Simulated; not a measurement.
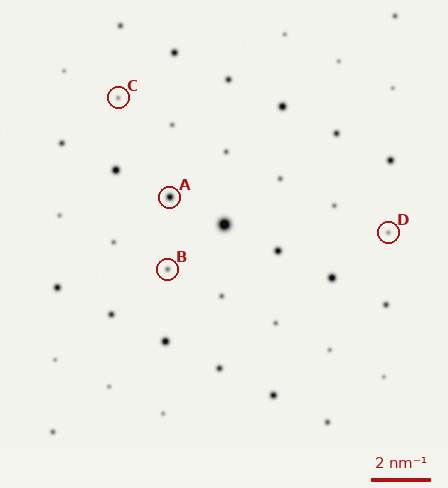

Computed electron diffraction pattern, 200 kV, single scattering only, B = 0.5 Å². The zone axis points towards the electron source and the pattern is seen from the source side.

Hg, space group Cmmm (No. 65), a = 6.29 Å, b = 9.75 Å, c = 6.39 Å. Structure: the end point of a relaxation with DFT PBE, scalar-relativistic, plane waves, PAW; the starting structure was generated, so it need not be a known form of this composition.

Spot A is indexed 0 -2 0 and spot B 1 -1 -1.

Question: Index the other marked spots.

Answer: C = 3A − B = -1 -5 1 (d = 1.788 Å). D = −2A − B = -1 5 1 (d = 1.788 Å).

Question: Find the zone axis.

Answer: The cross product of A and B is parallel to [101]; every spot obeys hu + kv + lw = 0.

Question: What are the spacings of A and B and the angle between them?

Answer: d(A) = 4.874 Å, d(B) = 4.074 Å, and the angle is 65.3°.

Run time: the PBE cell relaxation behind this (5 atoms in its input) took 5.6 min on one thread (processor not recorded). The program was a development build.
